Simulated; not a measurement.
Run report: Co$_{8}$Si$_{15}$, geometry relaxation (part 2 of 2)

Continued. System: Co$_{8}$Si$_{15}$ (23 atoms in the cell). Method: DFT PBE, scalar-relativistic, plane waves, PAW, no spin polarisation; cutoff 420 eV, 4×4×4 k-mesh, Gaussian smearing of 0.1 eV. The structure was built on a prototype by a generator; it need not be a known phase. It belongs to a series of runs on one base structure; here: 1 of 16 Si atoms taken out at random, relaxed further on a centred mesh.

Geometry of the input (Å; fractional positions):
```
5.3102  -0.0700  5.3082
5.3131  5.3113  -0.0729
-0.0697  5.3081  5.3079
Co 0.9993  0.9999  0.5018
Co 0.9981  0.4987  0.5039
Co 0.4999  0.0006  0.5021
Co 0.4998  0.4995  0.5017
Co 0.9987  0.0003  0.0012
Co 0.9957  0.4953  0.9972
Co 0.4998  0.9997  0.0014
Co 0.5005  0.4989  0.0009
Si 0.1277  0.1233  0.1297
Si 0.1232  0.6235  0.1267
Si 0.6249  0.1254  0.1302
Si 0.6233  0.6281  0.1296
Si 0.1279  0.1252  0.6272
Si 0.1278  0.6282  0.6251
Si 0.6269  0.1277  0.6285
Si 0.6243  0.6290  0.6269
Si 0.3730  0.3731  0.3757
Si 0.3732  0.8731  0.3752
Si 0.8723  0.3721  0.3747
Si 0.8728  0.8731  0.3757
Si 0.3731  0.3718  0.8742
Si 0.3732  0.8732  0.8752
Si 0.8723  0.8725  0.8744
```

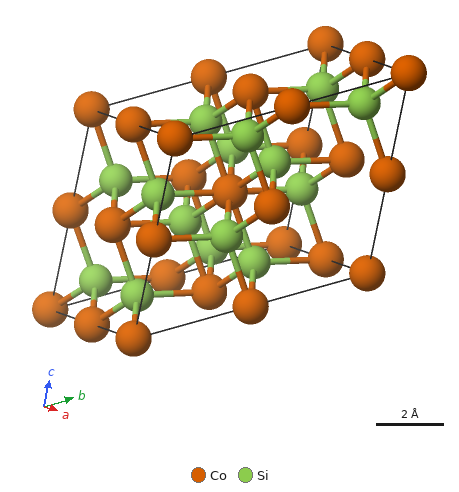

Figure 1. The geometry at step 3 of the log (ball-and-stick view of the reduced cell, seen slightly off an axis).

**What the program printed, continued**
```
--- Forces (eV/Å), atoms counted from 1 ---
  atom   1  Co    -0.00307088    -0.00059394    -0.00309332
  atom   2  Co     0.00448077    -0.00138494    -0.00247490
  atom   3  Co     0.00193716     0.00130110     0.00147595
  atom   4  Co    -0.00400453    -0.00328895     0.00042540
  atom   5  Co    -0.00139381    -0.00083707     0.00255155
  atom   6  Co     0.00532098     0.00440308     0.00469215
  atom   7  Co    -0.00060389    -0.00223480    -0.00288826
  atom   8  Co    -0.00045048     0.00421028    -0.00085424
  atom   9  Si     0.00135507     0.00025846    -0.00486194
  atom  10  Si    -0.00207337    -0.00278926    -0.00243035
  atom  11  Si     0.00021160    -0.00115721    -0.00177521
  atom  12  Si     0.00195934    -0.00275814     0.00106791
  atom  13  Si    -0.00175176    -0.00007514    -0.00161385
  atom  14  Si    -0.00405113     0.00099538     0.00043295
  atom  15  Si    -0.00270200    -0.00306537    -0.00272281
  atom  16  Si    -0.00110969     0.00057704     0.00089882
  atom  17  Si    -0.00028416     0.00067228    -0.00036761
  atom  18  Si     0.00293323     0.00297952     0.00243537
  atom  19  Si     0.00360952    -0.00056108     0.00098443
  atom  20  Si    -0.00082427     0.00000612     0.00006270
  atom  21  Si     0.00121321     0.00453715     0.00311573
  atom  22  Si    -0.00000526    -0.00032656     0.00111466
  atom  23  Si    -0.00069250    -0.00086438     0.00382816
  max |Σ_I F_I| component: 3.55e-6 eV/Å
--- Stress (GPa, compression-positive) ---
       -0.028778       0.089304       0.093552
        0.089304      -0.033535       0.096111
        0.093552       0.096111      -0.020328
  P = ⅓ Tr σ = -0.0275 GPa (-0.275 kbar)
--- Band table (eV; the first three rows and the last of 36) ---
  k-point 0: bands = ["-82.4387", "-82.4305", "-82.4304", "-82.4303", "-82.4286", "-82.4263", "-82.4262", "-82.4261", "-45.7688", "-45.7622", "-45.7610", "-45.7609", "-45.7554", "-45.7553", "-45.7494", "-45.7492", "-45.7484", "-45.7470", "-45.7468", "-45.7462", "-45.7461", "-45.7460", "-45.7458", "-45.7451", "-45.7450", "-45.7423", "-45.7423", "-45.7421", "-45.7328", "-45.7304", "-45.7293", "-45.7293", "-0.6627", "2.5669", "2.5737", "2.5742", "2.5869", "3.0351", "3.1774", "3.1779", "3.2141", "3.3292", "3.3309", "4.9846", "5.3478", "5.3480", "5.3530", "5.9636", "5.9650", "8.2588", "8.2595", "8.2785", "8.6534", "8.6537", "8.6667", "8.6691", "8.6904", "8.6908", "8.7125", "8.7466", "8.7467", "8.7476", "8.8767", "8.8771", "9.6574", "9.6580", "9.6755", "10.1893", "10.1894", "10.1939", "10.3372", "10.3711", "10.3716", "10.3775", "10.4227", "10.4349", "10.4353", "10.4665", "10.4673", "10.5593", "10.5596", "10.5646", "10.7166", "10.7167", "10.7292", "10.7364", "10.7366", "10.8381", "10.8383", "10.8440", "11.0333", "11.0339", "11.0341", "11.8654", "11.9093", "11.9106", "12.1747", "12.1760", "13.0524", "13.0533", "13.1020", "13.4504", "13.9876", "13.9884", "14.3054", "15.1091", "15.1285", "15.1289", "15.4307", "15.4313", "15.4318", "15.7757", "15.7769", "15.7993", "15.8037", "15.8042", "15.8373", "15.8854", "15.9366", "15.9371", "16.1537"]
  k-point 1: bands = ["-82.4387", "-82.4305", "-82.4304", "-82.4303", "-82.4286", "-82.4263", "-82.4262", "-82.4261", "-45.7688", "-45.7620", "-45.7611", "-45.7609", "-45.7554", "-45.7552", "-45.7493", "-45.7491", "-45.7485", "-45.7470", "-45.7467", "-45.7463", "-45.7462", "-45.7460", "-45.7457", "-45.7452", "-45.7450", "-45.7423", "-45.7423", "-45.7421", "-45.7327", "-45.7303", "-45.7295", "-45.7293", "-0.4349", "1.3700", "2.4506", "2.4512", "2.4682", "2.9749", "2.9777", "3.2577", "3.6879", "3.7112", "4.2961", "4.9244", "5.5802", "5.5864", "6.0259", "6.0499", "6.0533", "7.5657", "8.0824", "8.3251", "8.3390", "8.4075", "8.4134", "8.5187", "8.5284", "8.6561", "8.6705", "8.6911", "8.7455", "8.7888", "8.7954", "8.9199", "9.3413", "9.4761", "9.4882", "9.8030", "9.8081", "10.2058", "10.3816", "10.3824", "10.4098", "10.4102", "10.4309", "10.4328", "10.4888", "10.4898", "10.5269", "10.5282", "10.5425", "10.6547", "10.6557", "10.7074", "10.7185", "10.8201", "10.8217", "11.0260", "11.0269", "11.0926", "11.1234", "11.1293", "11.1729", "11.6942", "11.8529", "11.8567", "12.1773", "12.2137", "12.5042", "13.1010", "13.1446", "13.3846", "14.1333", "14.1616", "14.1677", "14.5933", "14.7281", "14.7479", "14.9869", "15.0244", "15.0385", "15.8741", "15.8809", "15.9094", "16.0707", "16.0811", "16.1516", "16.3553", "16.6120", "16.6253", "17.0100"]
  k-point 2: bands = ["-82.4387", "-82.4305", "-82.4304", "-82.4303", "-82.4286", "-82.4263", "-82.4262", "-82.4261", "-45.7688", "-45.7617", "-45.7614", "-45.7609", "-45.7554", "-45.7552", "-45.7491", "-45.7491", "-45.7486", "-45.7470", "-45.7466", "-45.7464", "-45.7463", "-45.7461", "-45.7455", "-45.7454", "-45.7450", "-45.7424", "-45.7423", "-45.7422", "-45.7327", "-45.7300", "-45.7297", "-45.7293", "0.1070", "0.4216", "2.3604", "2.4666", "2.4676", "2.6508", "2.6572", "3.3347", "4.5708", "4.5894", "4.6019", "4.7073", "4.7234", "5.8824", "6.4563", "6.8398", "7.3342", "7.3438", "7.4437", "7.4451", "7.6763", "8.2779", "8.4795", "8.4901", "8.5670", "8.5784", "8.6685", "8.6750", "8.6801", "8.7007", "8.7085", "8.7461", "8.8372", "8.8409", "9.6289", "9.6347", "9.6654", "9.9861", "10.3214", "10.3273", "10.3717", "10.3722", "10.4323", "10.4333", "10.4570", "10.5058", "10.5066", "10.5130", "10.6166", "10.6394", "10.6401", "10.6625", "10.8379", "10.8392", "11.2594", "11.2917", "11.2991", "11.3878", "11.4558", "11.4873", "11.5176", "11.5252", "11.5873", "11.5883", "11.6627", "12.0645", "12.0979", "12.4591", "13.5817", "13.6298", "14.1992", "14.2110", "14.4122", "14.4365", "14.4440", "14.5164", "14.5335", "14.5547", "14.8655", "16.2141", "16.3069", "16.3217", "16.7094", "16.7338", "17.3086", "17.3994", "17.4149", "17.6069", "17.6570"]
  k-point 35: bands = ["-82.4387", "-82.4305", "-82.4304", "-82.4303", "-82.4286", "-82.4263", "-82.4262", "-82.4261", "-45.7687", "-45.7623", "-45.7610", "-45.7608", "-45.7554", "-45.7553", "-45.7493", "-45.7492", "-45.7484", "-45.7468", "-45.7466", "-45.7462", "-45.7462", "-45.7459", "-45.7455", "-45.7452", "-45.7451", "-45.7425", "-45.7424", "-45.7422", "-45.7326", "-45.7305", "-45.7293", "-45.7293", "0.1122", "0.4253", "2.3521", "2.4596", "2.4604", "2.6496", "2.6501", "3.3277", "4.5832", "4.5847", "4.6134", "4.7113", "4.7120", "5.8995", "6.4760", "6.8527", "7.3481", "7.3493", "7.4521", "7.4525", "7.6828", "8.2855", "8.4748", "8.4751", "8.5660", "8.5663", "8.6747", "8.6752", "8.6891", "8.6941", "8.6943", "8.7336", "8.8423", "8.8425", "9.6258", "9.6261", "9.6711", "9.9834", "10.3234", "10.3238", "10.3640", "10.3644", "10.4271", "10.4276", "10.4442", "10.4976", "10.4979", "10.4998", "10.6123", "10.6335", "10.6340", "10.6504", "10.8341", "10.8343", "11.2609", "11.2877", "11.2880", "11.3692", "11.4775", "11.5149", "11.5342", "11.5350", "11.6060", "11.6061", "11.6806", "12.0736", "12.0747", "12.4850", "13.5961", "13.5973", "14.1880", "14.1884", "14.4014", "14.4264", "14.4268", "14.5097", "14.5100", "14.5269", "14.8420", "16.1880", "16.2884", "16.2886", "16.7057", "16.7074", "17.2859", "17.4615", "17.4622", "17.6198", "17.6885"]
--- Relaxed structure (3 steps of the walk, 3 accepted, 1 SCFs on fresh bases) ---
  F+E_penalty+E_count = -50555.16747174 eV   max|allowed force component| = 5.321e-3 eV/Å   (the final SCF, on the basis selected at the relaxed cell)
  cell:  # Å, volume = 305.3089 Å³
    - [5.338603476498859, -0.012421103471937676, 5.337777656072485]
    - [5.3386246851181625, 5.3387727480674645, -0.012436043723392382]
    - [-0.012141568010185393, 5.338474750421866, 5.337501139132916]
  atoms:
    - { symbol: Co, position: [0.9985928887566706, 0.9998188349172707, 0.501833428192669] }
    - { symbol: Co, position: [0.9981541611692728, 0.4982957928879401, 0.5047256495363742] }
    - { symbol: Co, position: [0.49978066048416747, -9.614176369648897e-5, 0.5019731785718342] }
    - { symbol: Co, position: [0.4995765807883099, 0.4988261115618535, 0.501753727152979] }
    - { symbol: Co, position: [0.9981698338882992, 0.002539373971652381, 0.0004304311190256316] }
    - { symbol: Co, position: [0.9975168049709068, 0.49778048149731435, 0.9998091903208548] }
    - { symbol: Co, position: [0.49957959709906397, 0.9997966734497243, 0.0007692759164138752] }
    - { symbol: Co, position: [0.5023495386590622, 0.49830693830395617, 0.00037170003182218636] }
    - { symbol: Si, position: [0.12604922956021664, 0.1228300903194805, 0.12830337295416372] }
    - { symbol: Si, position: [0.12407682178443069, 0.6242672439939705, 0.1263909524029067] }
    - { symbol: Si, position: [0.6230008788874671, 0.12315655212872773, 0.12844791315585208] }
    - { symbol: Si, position: [0.6225931605226765, 0.6262546860374003, 0.12822840992603562] }
    - { symbol: Si, position: [0.126271358274368, 0.12316710070088194, 0.625240394617006] }
    - { symbol: Si, position: [0.12606257374587138, 0.6262889959644554, 0.6248459652085876] }
    - { symbol: Si, position: [0.6246096551245294, 0.12483000290704305, 0.6267940043185627] }
    - { symbol: Si, position: [0.6230065981398829, 0.6263957792517686, 0.6251851105162208] }
    - { symbol: Si, position: [0.37460126417461626, 0.3737500686067227, 0.37682244951976834] }
    - { symbol: Si, position: [0.3742825670765638, 0.8744792931240697, 0.3764774536097331] }
    - { symbol: Si, position: [0.8735383147039865, 0.37379500031915114, 0.37649744627152254] }
    - { symbol: Si, position: [0.8736195172422446, 0.874757873080227, 0.37686221003121667] }
    - { symbol: Si, position: [0.37417242456091304, 0.37377588649875526, 0.8757481346142908] }
    - { symbol: Si, position: [0.3745749240741838, 0.8747584846999793, 0.8758250635634639] }
    - { symbol: Si, position: [0.8735460713122971, 0.8744666868413543, 0.8758205829486946] }
```

**Trajectory as extended XYZ (Å, eV, eV/Å), 4 frames, from step=1 to step=4**
```
23
Lattice="5.3102 -0.0700 5.3082 5.3131 5.3113 -0.0729 -0.0697 5.3081 5.3079" Properties=species:S:1:pos:R:3:forces:R:3 step=1 energy=-50555.13508 pressure_GPa=-0.11
Co   10.5837    7.9044    7.8952    0.0131   0.0301  -0.0006
Co    7.9146    5.2534    7.9364    0.0006  -0.0126  -0.0113
Co    2.6227    2.6335    5.3187    0.0294   0.0364   0.0395
Co    5.2728    5.2810    5.2792    0.0165   0.0052   0.0264
Co    5.3050   -0.0619    5.3076   -0.0009   0.0029  -0.0046
Co    7.8497    7.8543   10.5424    0.0386   0.0669   0.0554
Co    7.9655    5.2818    2.5876    0.0422   0.0006  -0.0053
Co    5.3087    2.6200    2.6256   -0.0071  -0.0036  -0.0035
Si    1.3244    1.3344    1.3573   -0.0504  -0.0487  -0.0570
Si    3.9585    3.9756    1.2810   -0.0089  -0.0442  -0.0306
Si    3.9753    1.3132    3.9986   -0.0738  -0.0347  -0.0280
Si    6.6377    3.9800    3.9502   -0.0566  -0.0715  -0.0421
Si    1.3009    3.9856    3.9992   -0.0351  -0.0682  -0.0262
Si    3.9729    6.6459    3.9504   -0.0728  -0.0533  -0.0445
Si    3.9635    3.9708    6.6546   -0.1594  -0.1395  -0.1102
Si    6.6130    6.6248    6.5957   -0.0337  -0.0349  -0.0473
Si    3.9368    3.9495    3.9468    0.0057   0.0041   0.0608
Si    6.5945    6.6026    3.9090    0.1416   0.1427   0.1231
Si    6.5829    3.9041    6.5919    0.0987   0.0202   0.0159
Si    9.2476    6.5707    6.5639    0.0078   0.0747   0.0004
Si    3.8956    6.5894    6.5937    0.0143   0.1105   0.0023
Si    6.5600    9.2572    6.5629    0.0735   0.0069   0.0002
Si    9.2064    9.2143    9.2077    0.0166   0.0100   0.0874
23
Lattice="5.3191 -0.0520 5.3172 5.3211 5.3195 -0.0541 -0.0514 5.3169 5.3166" Properties=species:S:1:pos:R:3:forces:R:3 step=2 energy=-50555.15030 pressure_GPa=-0.06
Co   10.6097    7.9354    7.9271    0.0085   0.0161   0.0015
Co    7.9365    5.2792    7.9590    0.0002  -0.0044  -0.0024
Co    2.6367    2.6475    5.3288    0.0214   0.0267   0.0294
Co    5.2903    5.2985    5.2979    0.0094   0.0059   0.0133
Co    5.3147   -0.0431    5.3151    0.0054   0.0062  -0.0067
Co    7.8841    7.8897   10.5730    0.0401   0.0558   0.0481
Co    7.9785    5.2991    2.6105    0.0242   0.0020  -0.0042
Co    5.3175    2.6316    2.6401    0.0001  -0.0048   0.0019
Si    1.3254    1.3355    1.3573   -0.0438  -0.0431  -0.0377
Si    3.9676    3.9824    1.2937   -0.0084  -0.0270  -0.0188
Si    3.9781    1.3231    4.0047   -0.0553  -0.0472  -0.0410
Si    6.6466    3.9927    3.9654   -0.0474  -0.0465  -0.0370
Si    1.3113    3.9886    4.0050   -0.0463  -0.0523  -0.0407
Si    3.9850    6.6552    3.9655   -0.0474  -0.0467  -0.0397
Si    3.9741    3.9818    6.6622   -0.1026  -0.0905  -0.0721
Si    6.6319    6.6428    6.6144   -0.0451  -0.0477  -0.0385
Si    3.9524    3.9645    3.9648    0.0262   0.0262   0.0449
Si    6.6189    6.6272    3.9385    0.0810   0.0831   0.0717
Si    6.6057    3.9297    6.6131    0.0628   0.0228   0.0176
Si    9.2719    6.6014    6.5934    0.0268   0.0538   0.0226
Si    3.9209    6.6130    6.6139    0.0176   0.0686   0.0095
Si    6.5909    9.2812    6.5924    0.0547   0.0273   0.0228
Si    9.2405    9.2481    9.2444    0.0179   0.0157   0.0554
23
Lattice="5.3386 -0.0124 5.3378 5.3386 5.3388 -0.0124 -0.0121 5.3385 5.3375" Properties=species:S:1:pos:R:3:forces:R:3 step=3 energy=-50555.16734 pressure_GPa=-0.03
Co   10.6627    8.0044    7.9964   -0.0030  -0.0005  -0.0031
Co    7.9828    5.3424    8.0157    0.0044  -0.0015  -0.0026
Co    2.6615    2.6730    5.3470    0.0019   0.0013   0.0015
Co    5.3240    5.3355    5.3385   -0.0040  -0.0033   0.0005
Co    5.3424    0.0035    5.3303   -0.0015  -0.0009   0.0025
Co    7.9707    7.9826   10.6548    0.0054   0.0046   0.0049
Co    8.0046    5.3356    2.6583   -0.0005  -0.0022  -0.0029
Co    5.3421    2.6561    2.6772   -0.0006   0.0041  -0.0009
Si    1.3271    1.3391    1.3561    0.0014   0.0003  -0.0048
Si    3.9936    4.0060    1.3291   -0.0021  -0.0028  -0.0025
Si    3.9819    1.3355    4.0095    0.0002  -0.0011  -0.0018
Si    6.6656    4.0202    3.9999    0.0020  -0.0027   0.0011
Si    1.3241    3.9938    4.0097   -0.0017  -0.0001  -0.0016
Si    4.0089    6.6778    4.0002   -0.0039   0.0011   0.0005
Si    3.9934    4.0048    6.6780   -0.0027  -0.0030  -0.0027
Si    6.6625    6.6740    6.6546   -0.0011   0.0006   0.0009
Si    3.9906    4.0024    4.0062   -0.0003   0.0006  -0.0004
Si    6.6621    6.6738    3.9964    0.0029   0.0030   0.0024
Si    6.6545    3.9947    6.6677    0.0036  -0.0006   0.0010
Si    9.3293    6.6712    6.6638   -0.0009   0.0000   0.0000
Si    3.9824    6.6660    6.6669    0.0012   0.0045   0.0031
Si    6.6591    9.3411    6.6632    0.0000  -0.0004   0.0011
Si    9.3213    9.3333    9.3266   -0.0007  -0.0009   0.0038
23
Lattice="5.3386 -0.0124 5.3378 5.3386 5.3388 -0.0124 -0.0121 5.3385 5.3375" Properties=species:S:1:pos:R:3:forces:R:3 step=4 energy=-50555.16747 pressure_GPa=-0.03
Co   10.6627    8.0044    7.9964   -0.0031  -0.0006  -0.0031
Co    7.9828    5.3424    8.0157    0.0045  -0.0014  -0.0025
Co    2.6615    2.6730    5.3470    0.0019   0.0013   0.0015
Co    5.3240    5.3355    5.3385   -0.0040  -0.0033   0.0004
Co    5.3424    0.0035    5.3303   -0.0014  -0.0008   0.0026
Co    7.9707    7.9826   10.6548    0.0053   0.0044   0.0047
Co    8.0046    5.3356    2.6583   -0.0006  -0.0022  -0.0029
Co    5.3421    2.6561    2.6772   -0.0004   0.0042  -0.0009
Si    1.3271    1.3391    1.3561    0.0014   0.0003  -0.0049
Si    3.9936    4.0060    1.3291   -0.0021  -0.0028  -0.0024
Si    3.9819    1.3355    4.0095    0.0002  -0.0012  -0.0018
Si    6.6656    4.0202    3.9999    0.0020  -0.0028   0.0011
Si    1.3241    3.9938    4.0097   -0.0018  -0.0001  -0.0016
Si    4.0089    6.6778    4.0002   -0.0041   0.0010   0.0004
Si    3.9934    4.0048    6.6780   -0.0027  -0.0031  -0.0027
Si    6.6625    6.6740    6.6546   -0.0011   0.0006   0.0009
Si    3.9906    4.0024    4.0062   -0.0003   0.0007  -0.0004
Si    6.6621    6.6738    3.9964    0.0029   0.0030   0.0024
Si    6.6545    3.9947    6.6677    0.0036  -0.0006   0.0010
Si    9.3293    6.6712    6.6638   -0.0008   0.0000   0.0001
Si    3.9824    6.6660    6.6669    0.0012   0.0045   0.0031
Si    6.6591    9.3411    6.6632    0.0000  -0.0003   0.0011
Si    9.3213    9.3333    9.3266   -0.0007  -0.0009   0.0038
```

**Key numbers**

- outcome: converged
- space group (tolerance 0.01 Å): Cm (8) → R3m (160)
- electrons treated: 196
- free energy: −50555.1675 eV
- Fermi energy: 12.258 eV
- gap on the k-point mesh: none (metallic)
- pressure: −0.03 GPa
- final volume: 305.31 Å³
- largest force (length of the vector) at the end: 0.008 eV/Å
- final cell: a = 7.549 Å, b = 7.550 Å, c = 7.549 Å, α = 60.15°, β = 60.16°, γ = 60.15°
- hardware: 4 threads of AMD EPYC (Zen 5), 32 GiB of memory available, shared host
- wall time: 56 s (CPU time 3.7 min)
- peak memory: 1.8 GiB

**Remarks**

The run has no spin polarisation, so a magnetic state may lie lower.
